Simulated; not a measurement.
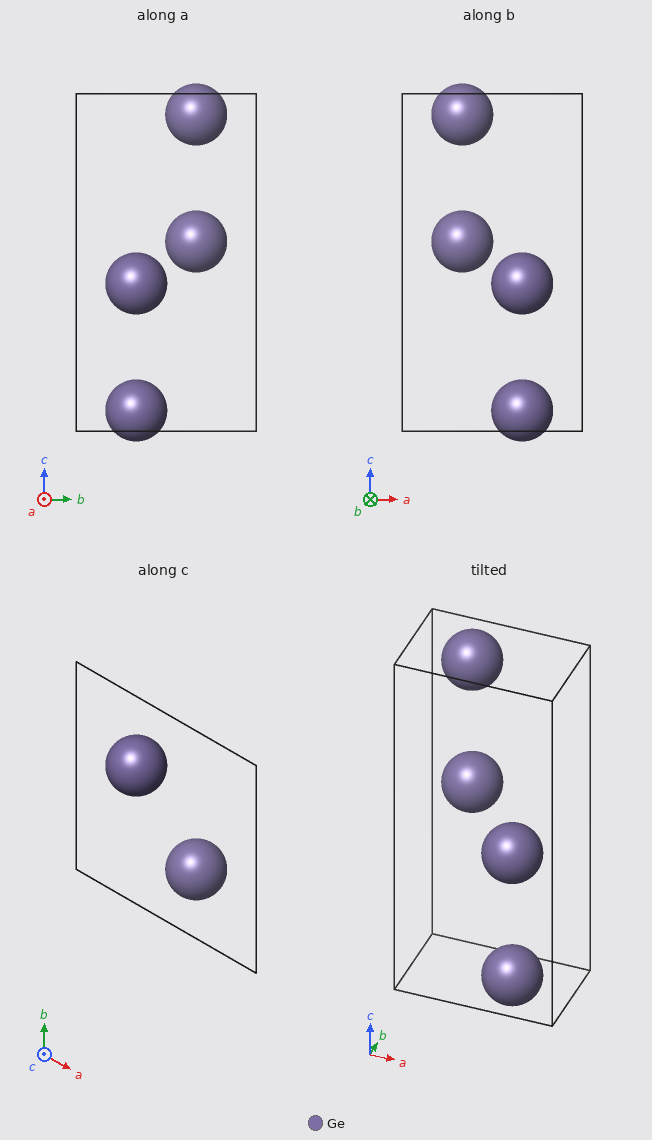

A spheres-only rendering, viewed along the a axis, along the b axis, along the c axis and slightly off an axis. Thin lines show the conventional unit cell, with boundary atoms drawn in all their periodic places.

Lattice parameters: a = 4.0376 Å, b = 4.0376 Å, c = 6.5710 Å, α = 90.000°, β = 90.000°, γ = 120.000°.

**Turn the picture into a CIF with its space group and independent sites, with free fractional coordinates to two decimals.**

```cif
data_structure
_symmetry_space_group_name_H-M 'P 63/m m c'
_symmetry_Int_Tables_number 194
_cell_length_a 4.0376
_cell_length_b 4.0376
_cell_length_c 6.5710
_cell_angle_alpha 90.000
_cell_angle_beta 90.000
_cell_angle_gamma 120.000
_cell_volume 92.77
loop_
_atom_site_label
_atom_site_type_symbol
_atom_site_symmetry_multiplicity
_atom_site_Wyckoff_symbol
_atom_site_fract_x
_atom_site_fract_y
_atom_site_fract_z
_atom_site_occupancy
Ge1 Ge 4 f 0.3333 0.6667 0.56 1
```

The structure comes from a structure type filled with this element by a generator (whether the element takes this form wasn't checked). The cell was then strained or its atoms displaced on purpose. It was the input of a calculation with the program.

Timing: the HSE06 single point behind this (4 atoms in its input) needed 3.6 min of wall time on 2 threads (processor not recorded). The program was a development build.
